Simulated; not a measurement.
Run report: ZrTiO4, band-structure calculation (part 1 of 2)

System: ZrTiO4 (I-4m2, 6 atoms in the cell).
Method: DFT, PBE with spin-orbit coupling, plane waves, PAW.

The structure was built on a prototype by a generator; it need not be a known phase. The geometry comes from this level: r2SCAN. Figures and captions count atoms from 1; the log counts them from 0 in places.

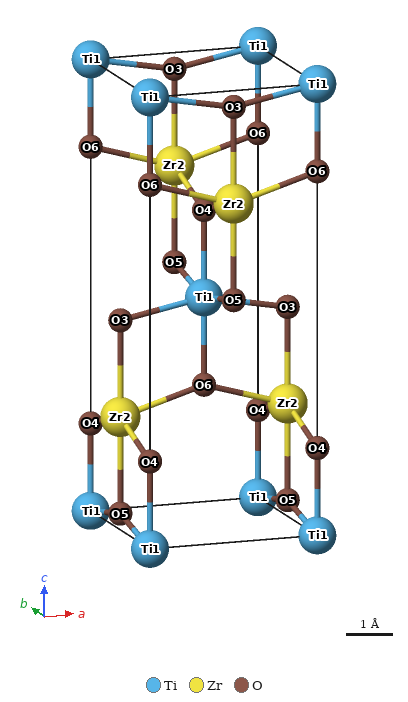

*The structure as given in the input (ball-and-stick view of the cell 2 times as large as that of the calculation, set on its symmetry axes, seen slightly off an axis; atoms are numbered from 1 in the order of the input). An atom can appear more than once, as a periodic image.*

Near neighbours in the periodic cell (some may lie outside the picture): Ti has 6 O at 1.97 to 1.98 Å; Zr has 6 O at 2.03 to 2.18 Å; O has 2 Ti at 1.98 Å and 1 Zr at 2.18 Å; O has 1 Ti at 1.97 Å and 2 Zr at 2.03 Å.

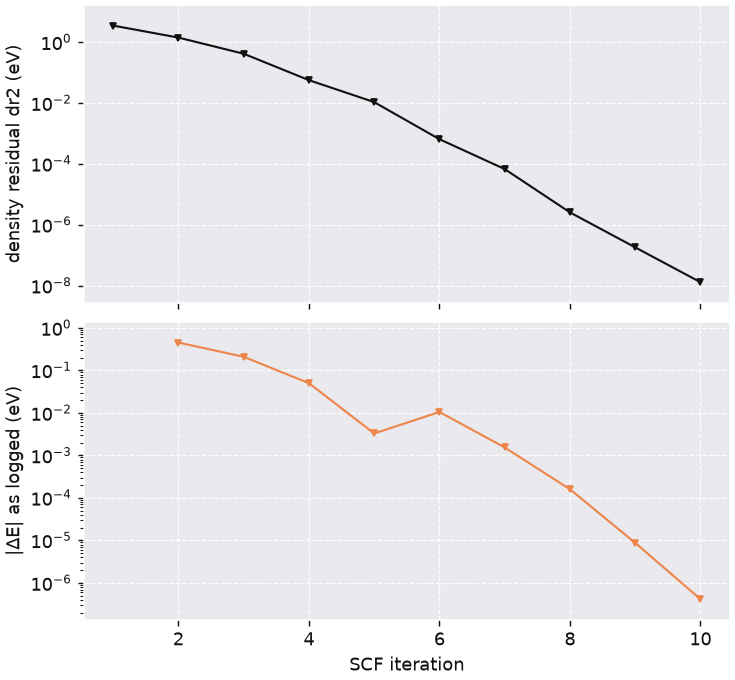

*Convergence of the self-consistent field: density residual dr2 and size of the energy change against the SCF iteration.*

The residual falls at every step.

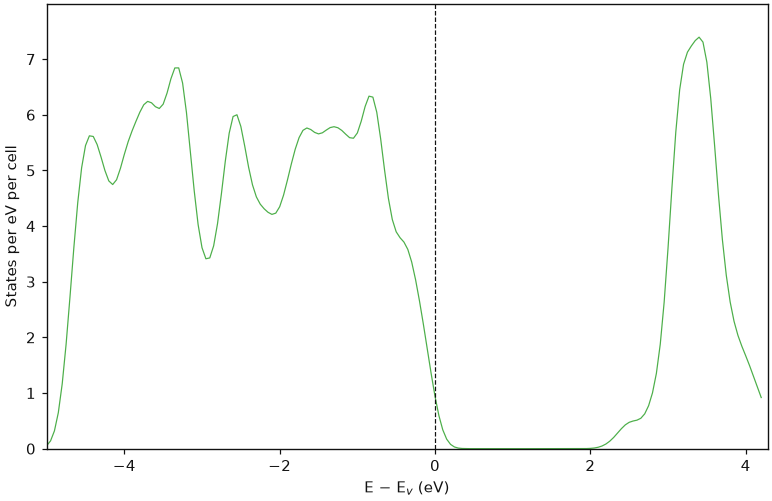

*Density of states (the curve is built from the levels of the k mesh with Gaussians 0.3 eV wide, which also blur the band edges), with energies from the valence-band top.*

There is a gap of 2.26 eV on the k-point mesh. Small ripples come from the finite k-point mesh.

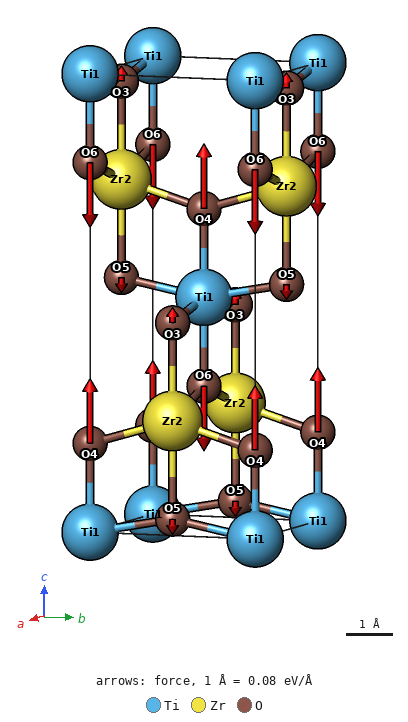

*Forces on the atoms as red arrows (ball-and-stick view of the cell 2 times as large as that of the calculation, set on its symmetry axes, seen slightly off an axis; atoms are numbered from 1 in the order of the input).*

The largest act on O4, O6 (0.12 eV/Å). The geometry is not a stationary point of this energy.

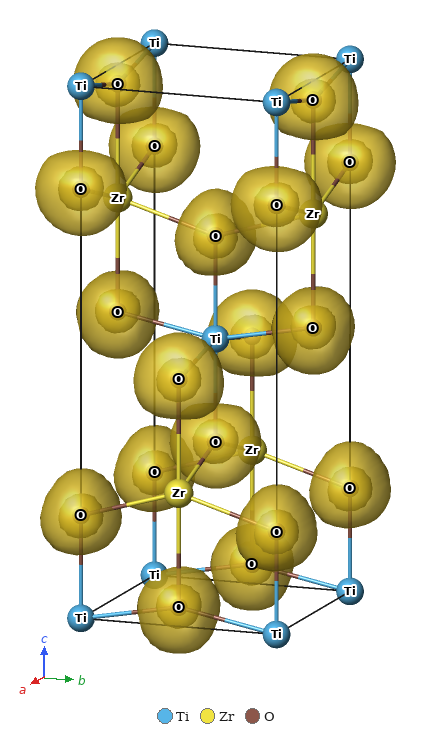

*Isosurface of the electron localisation function at 0.75 (yellow), seen slightly off an axis. Only the valence region is drawn (cores and ρ < 0.01 e/Å³ removed). Sticks mark near contacts. The outline is the cell set on symmetry axes.*

Profiles from the grid: Ti–O (1.97 Å): the ELF is about 0.20 at the midpoint. Zr–O (2.03 Å): the ELF peaks at about 0.80 in the valence shell of O, 0.6 Å from its nucleus, and drops to about 0.25 between the two atoms. Core electrons are frozen (PAW), so the fields are smoothed inside the atomic spheres.

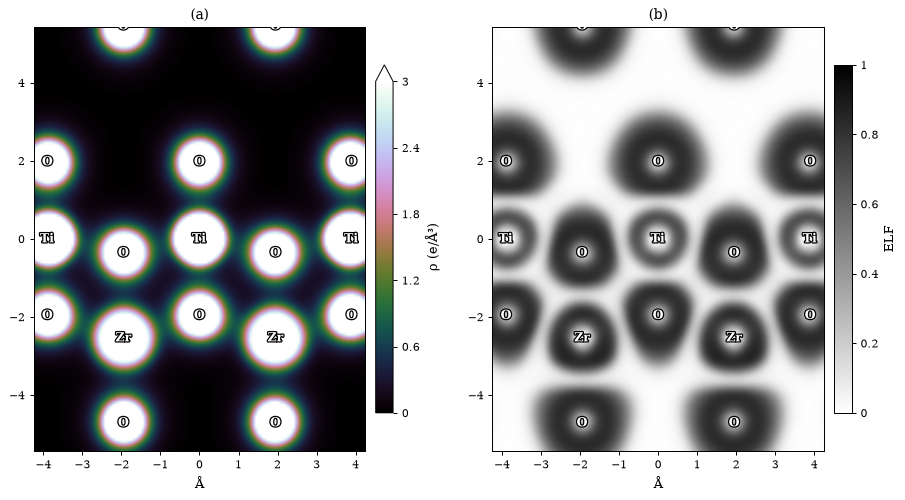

*(a) valence electron density; (b) ELF on the (010) plane of the conventional cell.*

Ti–O (1.98 Å): the density is about 0.67 e/Å³ at the midpoint; the ELF is about 0.20 at the midpoint. Zr–O (2.03 Å): ρ is about 0.79 e/Å³ halfway; the ELF peaks at about 0.80 in the valence shell of O, 0.6 Å from its nucleus, and drops to about 0.25 between the two atoms. Zr–O (2.18 Å): the density is about 0.56 e/Å³ at the midpoint; the ELF peaks at about 0.85 in the valence shell of O, 0.6 Å from its nucleus, and drops to about 0.20 between the two atoms. Away from the nuclei the density in this plane falls to 0.01 e/Å³ at its lowest. The strong features right at Ti and Zr lie inside the PAW spheres (semicore, d or f shells) and say nothing about bonding.

The input that produced these results follows, with the program's output.

## The input
```yaml
crystal:
  lattice:
    - [-1.9477157916, 1.9477157916, 5.0857033498]
    - [1.9477157916, -1.9477157916, 5.0857033498]
    - [1.9477157916, 1.9477157916, -5.0857033498]
  atoms:
    - { symbol: Ti, position: [0.0, 0.0, 0.0] }
    - { symbol: Zr, position: [0.75, 0.25, 0.5] }
    - { symbol: O, position: [0.9640387757, 0.4640387757, 0.5] }
    - { symbol: O, position: [0.1934728594, 0.1934728594, 0.0] }
    - { symbol: O, position: [0.5359612243, 0.0359612243, 0.5] }
    - { symbol: O, position: [0.8065271406, 0.8065271406, 0.0] }
kpoints:
  mp_grid: { grid: [10, 10, 10] }
  band_path:
    path:
      - [0.0, 0.0, 0.0]
      - [0.0, 0.0, 0.5]
      - [0.25, 0.25, 0.25]
      - [0.0, 0.5, 0.0]
      - [0.5, 0.5, -0.5]
      - [0.2866681612, 0.7133318388, -0.2866681612]
      - [-0.2866681612, 0.2866681612, 0.2866681612]
      - [-0.0733363223, 0.0733363223, 0.5]
      - [0.5, 0.5, -0.0733363223]
    npoints: 1
hamiltonian:
  xc: pbe
scf:
  occupations: { method: fixed }
  n_extra_bands: 10
magnetization:
  noncollinear: true
  spin_orbit: true
output:
  forces: true
  stress: true
  eigenvalues: true
  write_density: true
  write_potential: true
  elf: true
  volumetric_format: npy
```

Run as:
```bash
dft run input.yaml --threads 4 --pin off --max-ram 6451MiB --backend cpu --events-out ev --progress --plain --runs-dir out
```

## The program's output
```
scf.n_extra_bands = 10 over 48 filled bands (N_el = 48.0): the run solves 58 bands
Engine: dft, aarch64-unknown-linux-gnu
Pseudopotentials: kind: paw_fr
Pseudopotential: Ti, paw_fr, valence charge 12, recommended cutoff 420 eV (normal), Ti.paw#standard-fr
Pseudopotential: Zr, paw_fr, valence charge 12, recommended cutoff 420 eV (normal), Zr.paw#standard-fr
Pseudopotential: O, paw_fr, valence charge 6, recommended cutoff 420 eV (normal), O.paw#standard-fr
Functional definition: PBE
  parameter kappa = 0.804
  parameter beta = 0.06672455060314922
  exchange = pbe_x(kappa = kappa, mu = beta*pi^2/3)
  correlation = pbe_c(beta = beta)
non-collinear run that drives no moment, with spin-orbit: no starting moment large enough to seed its density (crystal.atoms[].spin), no starting occupations that ask for one, no magnetisation constraint and no magnetic field, so the semilocal B_xc is pinned to zero
Crystal: 6 atoms, lattice volume = 77.172 Å³
Basis set: ecut = 420 eV, 1549 PW (Γ), exchange–correlation on 80×80×80 points (8 copies of the dense FFT grid, shifted against one another)
Bands: 58, of which v1, the nominal top of the filled ones, is band 48 counted from 1 (47 counted from 0)
Symmetry: 8 space group operations + 8 with time reversal
Magnetic group: BNS 119.316 (UNI 976), of the structure as read, at distance tolerance 4.3e-5 Å
k-points: 102 of 1000 (time reversal used)
Projection manifold: j_resolved (fully-relativistic pseudo-atomic orbitals)
Non-local potential: Ti, projectors of the file, l = 0: 3, l = 1: 4, l = 2: 6, l = 3: 2
Non-local potential: Zr, projectors of the file, l = 0: 3, l = 1: 4, l = 2: 4, l = 3: 4
Non-local potential: O, projectors of the file, l = 0: 2, l = 1: 4, l = 2: 2
PAW form: soft (Blöchl's): semilocal exchange-correlation on the pseudo side does not see the compensation charge
PAW one-centre angular grid: Ti, 590 points (default); XC on 96 Gauss nodes
PAW one-centre angular grid: Zr, 590 points (default); XC on 64 Gauss nodes
PAW one-centre angular grid: O, 110 points (default); XC on 64 Gauss nodes
Initial density: superposition of atomic densities (chi_scale 0.1, normalization cell, long waves kept (reshape's long-wave potential 0.02 eV rms))
Initial wavefunctions: pseudopotential atomic-orbital guess
Functional: x = pbe(κ = 0.804, μ = 0.2195149727645171), c = pbe(β = 0.06672455060314922)
SCF iter   1: F=—  HF=-8964.200993 eV  |F-HF|=—  |Δ(HF+E_count)|=         —  Δρ=6.27e-2  dr2=3.50e0  dr2_m=0.00e0 (ungated)  ethr=3.10e-3  |M|=0.00e0 ∫|m|=0.00e0 μB  |m|>n=0.0e0 m-floor=0.0e0 τ_xc=0.0e0  β_m=0.30  ⟨swp⟩=3.4  Hψ=24563  notcnv=0  defer=421
preconditioner: auto → Resta (q_TF=auto, 2.521 Å⁻¹)  ε∞=6.4  [insulator: Δε(μ)=2.512 eV  Ē_g=10.248 eV  n_scr=24 (ndim 8)  ℏωp=23.9 eV  f_vac=0.000  ε∞_Penn≈6.4]
spin=Noncollinear: Resta preconditioning applied to the charge; magnetization (m_x, m_y, m_z) channels mix plain (no charge-response kernel on spin).
SCF iter   2: F=—  HF=-8963.748746 eV  |F-HF|=—  |Δ(HF+E_count)|=   4.52e-1  Δρ=3.97e-2  dr2=1.41e0  dr2_m=0.00e0 (ungated)  ethr=3.10e-3  |M|=0.00e0 ∫|m|=0.00e0 μB  |m|>n=0.0e0 m-floor=0.0e0 τ_xc=0.0e0  β_m=0.47  ⟨swp⟩=2.0  Hψ=9833  notcnv=0  defer=444
SCF iter   3: F=—  HF=-8963.540085 eV  |F-HF|=—  |Δ(HF+E_count)|=   2.09e-1  Δρ=1.98e-2  dr2=4.16e-1  dr2_m=0.00e0 (ungated)  ethr=2.93e-3  |M|=0.00e0 ∫|m|=0.00e0 μB  |m|>n=0.0e0 m-floor=0.0e0 τ_xc=0.0e0  β_m=0.57  ⟨swp⟩=3.0  Hψ=9829  notcnv=0  defer=509
SCF iter   4: F=—  HF=-8963.489991 eV  |F-HF|=—  |Δ(HF+E_count)|=   5.01e-2  Δρ=7.97e-3  dr2=5.63e-2  dr2_m=0.00e0 (ungated)  ethr=8.68e-4  |M|=0.00e0 ∫|m|=0.00e0 μB  |m|>n=0.0e0 m-floor=0.0e0 τ_xc=0.0e0  β_m=0.56  ⟨swp⟩=2.1  Hψ=10383  notcnv=0  defer=461
SCF iter   5: F=—  HF=-8963.493273 eV  |F-HF|=—  |Δ(HF+E_count)|=   3.28e-3  Δρ=3.77e-3  dr2=1.07e-2  dr2_m=0.00e0 (ungated)  ethr=1.17e-4  |M|=0.00e0 ∫|m|=0.00e0 μB  |m|>n=0.0e0 m-floor=0.0e0 τ_xc=0.0e0  β_m=0.75  ⟨swp⟩=2.0  Hψ=8338  notcnv=0  defer=600
SCF iter   6: F=—  HF=-8963.503772 eV  |F-HF|=—  |Δ(HF+E_count)|=   1.05e-2  Δρ=9.26e-4  dr2=6.46e-4  dr2_m=0.00e0 (ungated)  ethr=2.23e-5  |M|=0.00e0 ∫|m|=0.00e0 μB  |m|>n=0.0e0 m-floor=0.0e0 τ_xc=0.0e0  β_m=0.87  ⟨swp⟩=2.0  Hψ=8389  notcnv=0  defer=612
SCF iter   7: F=—  HF=-8963.505314 eV  |F-HF|=—  |Δ(HF+E_count)|=   1.54e-3  Δρ=3.27e-4  dr2=6.73e-5  dr2_m=0.00e0 (ungated)  ethr=1.35e-6  |M|=0.00e0 ∫|m|=0.00e0 μB  |m|>n=0.0e0 m-floor=0.0e0 τ_xc=0.0e0  β_m=0.84  ⟨swp⟩=2.2  Hψ=9580  notcnv=0  defer=612
SCF iter   8: F=—  HF=-8963.505474 eV  |F-HF|=—  |Δ(HF+E_count)|=   1.60e-4  Δρ=7.00e-5  dr2=2.54e-6  dr2_m=0.00e0 (ungated)  ethr=1.40e-7  |M|=0.00e0 ∫|m|=0.00e0 μB  |m|>n=0.0e0 m-floor=0.0e0 τ_xc=0.0e0  β_m=0.92  ⟨swp⟩=2.1  Hψ=9887  notcnv=0  defer=606
SCF iter   9: F=—  HF=-8963.505483 eV  |F-HF|=—  |Δ(HF+E_count)|=   8.76e-6  Δρ=1.64e-5  dr2=1.80e-7  dr2_m=0.00e0 (ungated)  ethr=5.29e-9  |M|=0.00e0 ∫|m|=0.00e0 μB  |m|>n=0.0e0 m-floor=0.0e0 τ_xc=0.0e0  β_m=0.96  ⟨swp⟩=2.0  Hψ=10254  notcnv=0  defer=606
SCF iter  10: F=-8963.505483 eV  HF=-8963.505483 eV  |F-HF|=2.12e-8  |Δ(HF+E_count)|=   4.15e-7  Δρ=3.86e-6  dr2=1.29e-8  dr2_m=0.00e0 (ungated)  ethr=2.08e-10  |M|=0.00e0 ∫|m|=0.00e0 μB  |m|>n=0.0e0 m-floor=0.0e0 τ_xc=0.0e0  ⟨swp⟩=16.5  Hψ=43999  notcnv=0
SCF 1 converged in 10 iterations: F = -8963.505483 eV  dr2 = 1.29e-8
  greatest PAW one-centre occupation: 0.999 electrons in one spin orbital (limit 2), on the Ti atom at site 0 (counted from 0), in its partial waves of l = 0
NSCF: frozen V_eff on 9 k-points
SCF converged after 10 iterations
Magnetization: |M| = 0.0000 μB,  M = (+0.0000, +0.0000, +0.0000) μB
Absolute magnetization: 0.0000 μB (∫|m|)
  site 0: m = (+0.0000, +0.0000, +0.0000) μB, |m| = 0.0000 μB  (R = 0.81 Å)
  site 1: m = (+0.0000, +0.0000, +0.0000) μB, |m| = 0.0000 μB  (R = 0.84 Å)
  site 2: m = (+0.0000, +0.0000, +0.0000) μB, |m| = 0.0000 μB  (R = 0.82 Å)
  site 3: m = (+0.0000, +0.0000, +0.0000) μB, |m| = 0.0000 μB  (R = 0.81 Å)
  site 4: m = (+0.0000, +0.0000, +0.0000) μB, |m| = 0.0000 μB  (R = 0.82 Å)
  site 5: m = (+0.0000, +0.0000, +0.0000) μB, |m| = 0.0000 μB  (R = 0.81 Å)
Free energy (F): -8963.505483 eV
Harris-Foulkes:  -8963.505483 eV  (|F-HF|=2.12e-8)
Internal energy: -8963.505483 eV  (E = F + TS)
E sigma→0 (E₀):  -8963.505483 eV
Fermi energy:    7.426415 eV
```

The run behind this (6 atoms in its input) needed 50 s (wall time) on 4 threads of Arm Neoverse V2, with a peak memory of 1.3 GiB. The host was shared, and the program was a development build.
